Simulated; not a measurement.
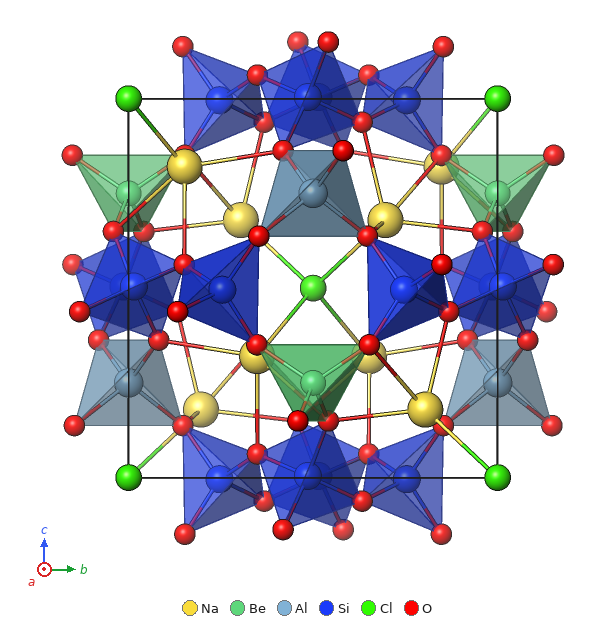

Shown here is a polyhedral view of the crystal, taken along the a axis. Lines trace the edges of the conventional unit cell. A few atoms beyond the faces are included.

Size of the cell: a = 8.640 Å, b = 8.640 Å, c = 8.873 Å, α = 90.00°, β = 90.00°, γ = 90.00°.

The composition is Na4BeAlSi4ClO12.

**What lattice type does the structure have?**

Body-centred tetragonal.

**Give the coordination environment of Na.**

Four O and one Cl (about 2.3 to 2.6 Å to O, 2.7 Å to Cl).

**What are the neighbours of Al?**

Four O in a tetrahedral arrangement at about 1.8 Å.

**How do the bonded atoms link up through the crystal?**

The bonds build a three-dimensional framework.

**How are the polyhedra built and linked?**

The polyhedra are AlO4 tetrahedra, BeO4 tetrahedra and SiO4 tetrahedra; they share corners.

The model was built from a structure as deposited in the Crystallography Open Database. Earlier steps of the study may have refined or changed the cell and positions. It went into a calculation with the program.

Time and hardware: the run behind this (23 atoms in its input) took 56 s (wall time) on one thread (processor not recorded). Launch command: `dft run input.yaml --threads 1 --pin off --max-ram 3072MiB --backend cpu --events-out ev --progress --plain --runs-dir out`. The program was a development build.
